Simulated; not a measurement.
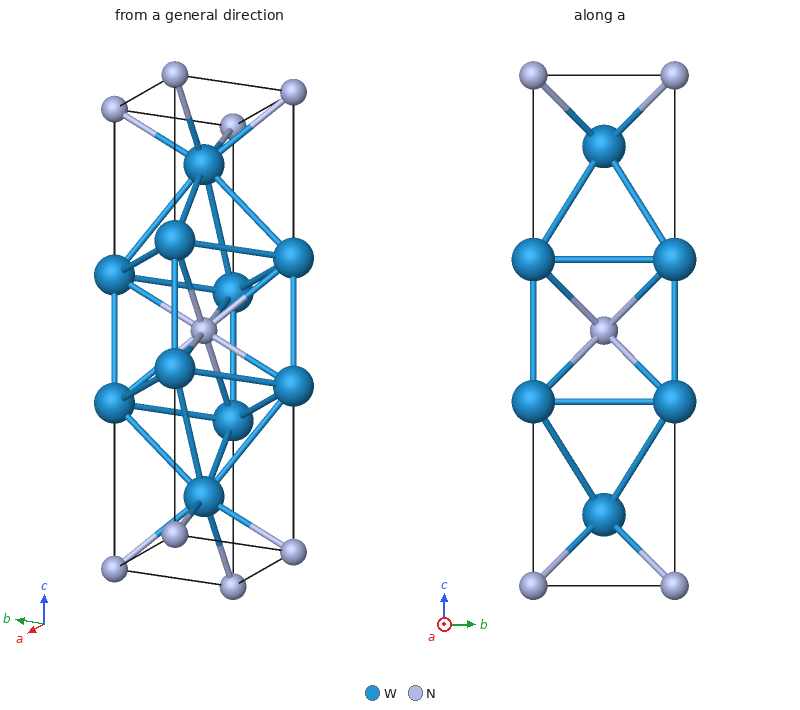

Shown here is a ball-and-stick view of the crystal, taken from a general direction and along the a axis. The frame is the conventional unit cell; atoms at its boundary are shown with their periodic copies.

Treated as bonds: N–W up to 2.98 Å, W–W up to 2.98 Å (cut-off distances).

Question: Read off the composition.

Answer: W₂N. The cell holds 4 W, 2 N, counting shared atoms by their share.

Question: Which Bravais lattice does it have?

Answer: Body-centred tetragonal.

Question: What space-group symmetry does the structure have?

Answer: I4/mmm (No. 139), with W on 4e and N on 2a.

Question: To which atoms is each N bonded?

Answer: Each N has eight W in a cubic arrangement.

Question: What is the topology of the bonding, in broad terms?

Answer: The bonds build a three-dimensional framework.

The model was built from a textbook structure type filled with these elements (whether it is the usual form wasn't checked). Atoms and cell were optimised with the program, DFT PBE, scalar-relativistic, plane waves, PAW.

The PBE cell relaxation behind this (3 atoms in its input) needed 2.9 min of wall time on one thread of Arm Neoverse V2, with a peak memory of 1.1 GiB. Command: `dft run input.yaml --threads 1 --pin off --max-ram 2560MiB --backend cpu --events-out ev --progress --plain --runs-dir out`. The host was shared, and the program was a development build.
